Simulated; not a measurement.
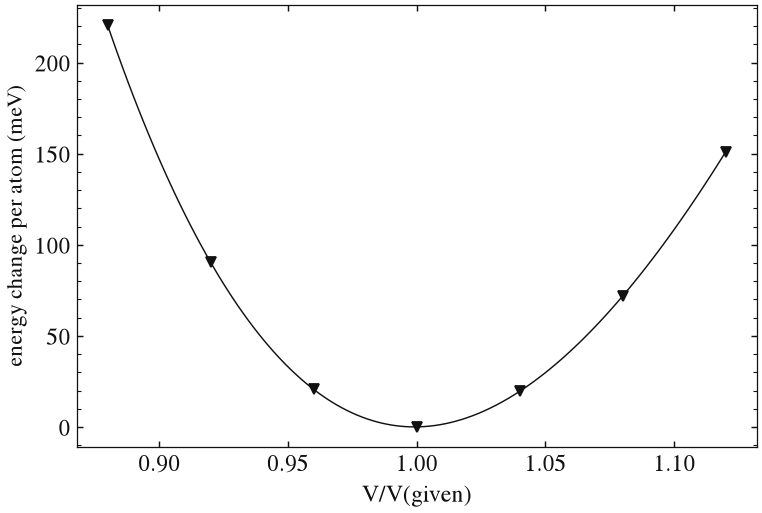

The plot gives the computed energy change per atom against V/V(given) for Mo, space group P6_3/mmc (No. 194).

Starting cell:
```
CELL_PARAMETERS angstrom
2.74889 0.00000 0.00000
-1.37445 2.38061 0.00000
0.00000 0.00000 9.52028
ATOMIC_POSITIONS crystal
Mo 0.00000 0.00000 0.00000
Mo 0.00000 0.00000 0.50000
Mo 0.33333 0.66667 0.25000
Mo 0.66667 0.33333 0.75000
```

How it was computed, with an electronic-structure code: plane-wave DFT, scalar-relativistic PAW made under PBE with cores redone for the functional, no dispersion; the given relaxed cell is scaled uniformly, energy at zero smearing counts from the unscaled cell, pressure at the given Fermi-Dirac smearing is positive in compression. Level: PBEsol, no spin polarisation.

- wave cutoff: 420 eV
- smearing width: 0.1 eV
- k mesh: 15×15×4

V(given) is 15.58 Å³/atom.

This calculation gives: equilibrium volume 15.56 Å³/atom and bulk modulus 258 GPa.

Now the level changes from PBEsol to LDA, each curve being scaled from that level's own relaxed cell. What happens?

The equilibrium volume falls from 15.56 to 15.27 Å³/atom (−1.9 %) and the bulk modulus rises from 258 to 269 GPa (+4.3 %).

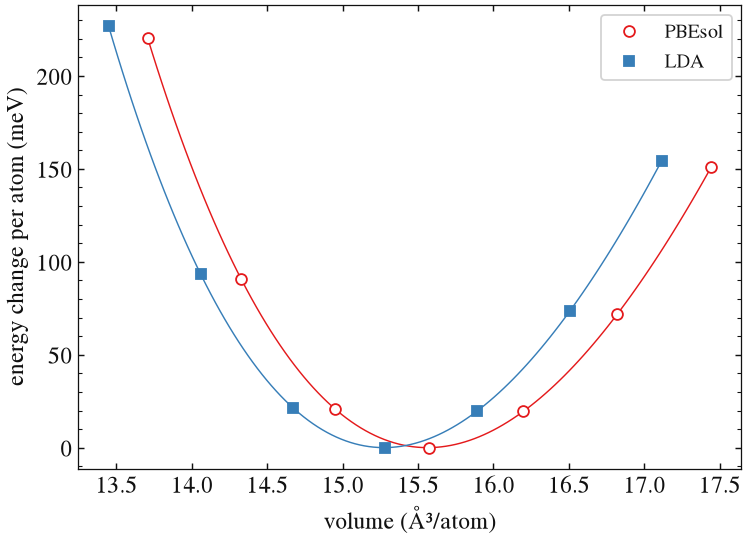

The two results together.

V0 and the bulk modulus come from third-order Birch–Murnaghan fits.

Cost: 14 timed runs behind this (inputs of 4 atoms) took 3 to 5.5 s of wall time each (median 3.8 s), on 2 threads of Arm Neoverse V1. Launch command: `dft run input.yaml --threads 2 --pin off --max-ram 5120MiB --backend cpu --events-out ev --progress --plain --runs-dir out`. The hosts were shared, and the program was a development build.
